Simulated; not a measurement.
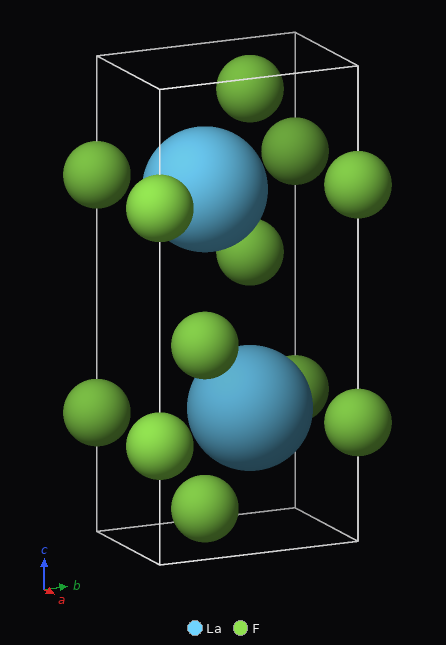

View slightly off an axis, drawn as a spheres-only model. Lines trace the edges of the conventional unit cell.

> What ratio of elements does the structure have?

LaF₃. The cell holds 2 La, 6 F, counting shared atoms by their share.

> Identify the Bravais lattice.

Primitive hexagonal.

> What space-group symmetry does the structure have?

P6_3/mmc (No. 194), with La on 2c, F on 2b and F on 4f.

It goes back to a structure type known for this compound. The atoms were relaxed in a fixed cell with DFT PBE, scalar-relativistic, plane waves, PAW.

The PBE elastic-constant run behind this (8 atoms in its input) needed 2.2 min on 4 threads of Arm Neoverse V1, with a peak memory of 0.67 GiB. The host was shared with other jobs. The program was a development build.
